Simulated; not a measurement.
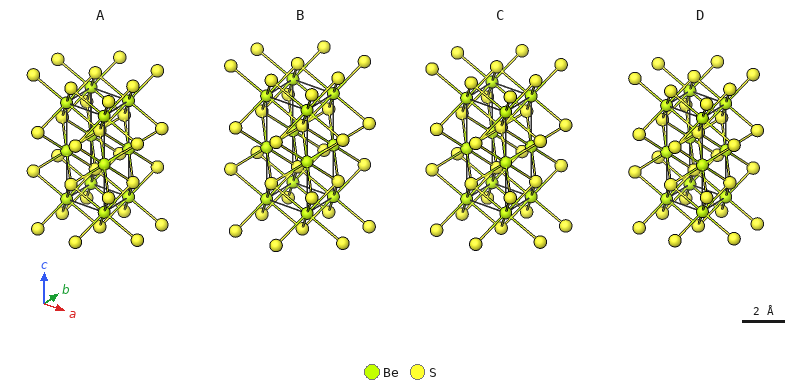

4 geometries from one relaxation of a crystal of BeS (built on the NiAs type), in shuffled order. The picture is a ball-and-stick view of the cell of the calculation, seen slightly off an axis.

Theory: DFT, PBEsol, plane waves, PAW. Settings: plane-wave cutoff 420 eV; k-point mesh 9 × 9 × 4; occupations fermi dirac; smearing width 0.03 eV; no spin polarisation; cell and atoms relaxed; force threshold 0.01 eV/Å; at most 120 steps.

Question: Put them in the order of the run, from the start to the converged end.

Answer: D, A, C, B. They are steps 0, 1, 2, 8, at +626 meV per atom, +236 meV per atom, +39.0 meV per atom relative to the last. After 6 accepted moves (8 points after the start) the energy has fallen by 626 meV per atom. All forces vanish by symmetry, so only the cell relaxes. Pressure: 74.88 GPa at the start and 0.02 GPa at the end. The SCF was repeated twice at an unchanged geometry on a basis and grid sized afresh for the cell, which shifted the energy by 2.5 meV per atom at most. The atoms keep their places relative to the cell (all moves are under 0.005 Å). The volume changes by +40.8 %, with a = b 2.895 → 3.271 Å (+13.0 %), c 4.719 → 5.206 Å (+10.3 %). Near-neighbour distances that change, for instance: S–S 2.895 → 3.271 Å, S–S 2.892 → 3.216 Å, Be–S 2.046 → 2.294 Å. The space group stays P6_3/mmc (No. 194). The run took 4.6 s on 2 threads of Arm Neoverse V2 (shared host), peak memory 0.32 GiB.
